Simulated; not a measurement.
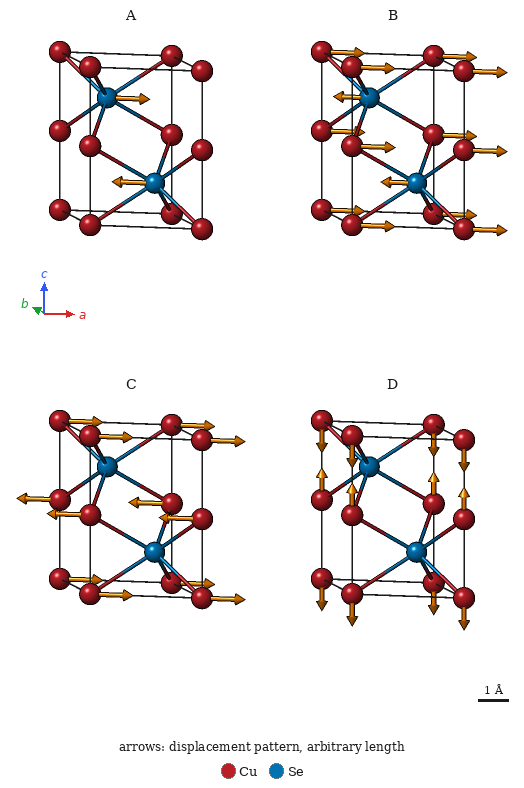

Four optical modes of solid CuSe (a generated structure) at the zone centre, in no order (one member of each degenerate set). Displacements are drawn as orange arrows; their common scale and sign are arbitrary. The picture is a ball-and-stick view of the cell of the calculation, seen slightly off an axis.

The calculation used DFT PBE, scalar-relativistic, plane waves, PAW. Settings: plane-wave cutoff 420 eV; k-point mesh 12 × 12 × 10; occupations fermi dirac; smearing width 0.15 eV; no spin polarisation.

The frequencies depend somewhat on the k-mesh and the smearing.

Order them from the lowest to the highest frequency (imaginary ones first).

C (80 cm⁻¹), A (113 cm⁻¹), B (149 cm⁻¹), D (179 cm⁻¹). C, E₂u: The Se atoms stay at rest; all motion is along a; atoms of one kind move against one another, with no net shift of their sublattice. A, E₂g: The Cu atoms stay at rest; all motion is along a; atoms of one kind move against one another, with no net shift of their sublattice. B, E₁u: The Cu sublattice moves against the Se sublattice, along a; the kinetic energy is shared as Cu 55 %, Se 45 %. D, B₂u: The Se atoms stay at rest; all motion is along c; atoms of one kind move against one another, with no net shift of their sublattice. The crystal is metallic in this run.

Timing: the PBE phonon run behind this took 40 min of wall time on one thread of Arm Neoverse V1, with a peak memory of 2.1 GiB. Launch command: `dft run input.yaml --threads 1 --pin off --max-ram 3072MiB --backend cpu --events-out ev --progress --plain --runs-dir out`. The host was shared, so the time is rough. The program was a development build.
